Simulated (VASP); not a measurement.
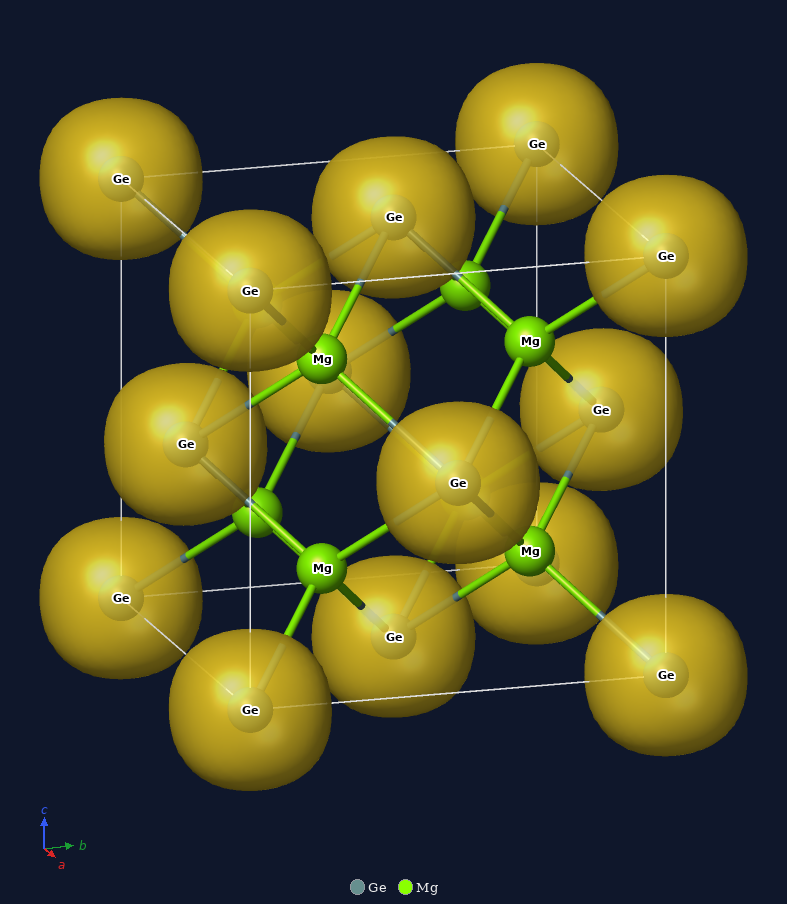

Figure. Mg$_{2}$Ge. Isosurface of the valence charge density (pseudo) at 0.3 e/Å³ (yellow), seen slightly off an axis. Sticks mark near contacts.

Space group Fm-3m; started from the antifluorite prototype, which need not be the ambient phase; changed on purpose from its base cell (hydrostatic strain -2.0%); computed pressure about 5 GPa in this cell.

The calculation used DFT, PBE, plane waves, PAW (VASP 6.6.1).

The density is the valence pseudo-density of a PAW calculation; it isn't the true density close to the nuclei.

```yaml
crystal:
  lattice:
    - [6.23888, 0.00000, 0.00000]
    - [0.00000, 6.23888, 0.00000]
    - [0.00000, 0.00000, 6.23888]
  atoms:
    - { symbol: Ge, position: [0.00000, 0.00000, 0.00000] }
    - { symbol: Ge, position: [0.50000, 0.50000, 0.00000] }
    - { symbol: Ge, position: [0.50000, 0.00000, 0.50000] }
    - { symbol: Ge, position: [0.00000, 0.50000, 0.50000] }
    - { symbol: Mg, position: [0.25000, 0.25000, 0.25000] }
    - { symbol: Mg, position: [0.75000, 0.75000, 0.25000] }
    - { symbol: Mg, position: [0.75000, 0.25000, 0.75000] }
    - { symbol: Mg, position: [0.25000, 0.75000, 0.75000] }
    - { symbol: Mg, position: [0.75000, 0.25000, 0.25000] }
    - { symbol: Mg, position: [0.25000, 0.75000, 0.25000] }
    - { symbol: Mg, position: [0.25000, 0.25000, 0.75000] }
    - { symbol: Mg, position: [0.75000, 0.75000, 0.75000] }
```

### Which contacts does the surface bridge?

At this value the density breaks into separate islands; it holds about 70 % of the electrons treated as valence. It bridges none of the near contacts. It is pinched off along the sampled Mg–Ge (2.70 Å) contacts. On the grid the lowest density along these lines, outside the cores, is 0.16 e/Å³ (Mg–Ge, 2.70 Å).

Run time: the PBE single point behind this (3 atoms in its input) needed 27 s of wall time on one MPI rank of Intel Xeon Platinum 8488C. Launch command: `mpirun -np 1 vasp_std`. The host was shared with other jobs, which can slow a run.
